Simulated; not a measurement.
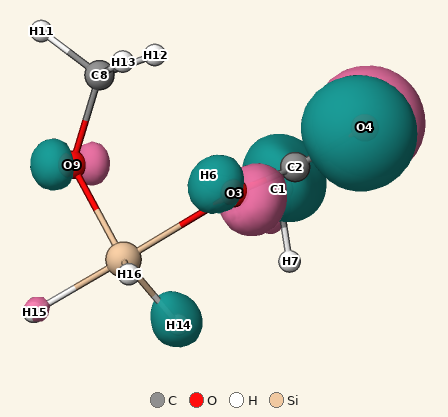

Figure 1: C₃H₉O₃Si (charge −1). The HOMO−1 at ±0.15 Å⁻³ᐟ² (teal and pink are the two phases), seen at a tilt.

Geometry: PBE0-D4/def2-TZVPD.

Level of theory: RKS PBE0-D4/def2-TZVPPD.

```xyz
16

C    -0.6854    0.1305   -1.8019
C     0.7890    0.0240   -1.4423
O     1.0819   -0.5383   -0.3203
O     1.6266    0.4548   -2.2263
H    -0.8093    0.8218   -2.6349
H    -1.2863    0.4460   -0.9461
H    -1.0507   -0.8581   -2.0924
C     0.1954    1.3992    1.3782
O    -0.4827    0.1988    1.5829
Si   -0.0464   -1.3409    1.0208
H    -0.1502    2.1193    2.1316
H     0.0018    1.8356    0.3884
H     1.2823    1.2934    1.4716
H    -0.7309   -2.0616   -0.1163
H    -0.9656   -1.9620    2.0989
H     1.2301   -1.9627    1.5081
```

> Describe this orbital and give its energy.

It lies mainly on O4 (about 60 %), C2 (about 10 %), C1 (about 10 %) and O3 (about 10 %). Its energy is −3.09 eV.

Timing: the PBE0-D4/def2-TZVPPD run behind this (16 atoms in its input) needed 4.8 s of wall time on one NVIDIA H100 GPU, with 2 threads of AMD EPYC 7R13. The host and GPU were shared, so the time is rough. The program was a development build.
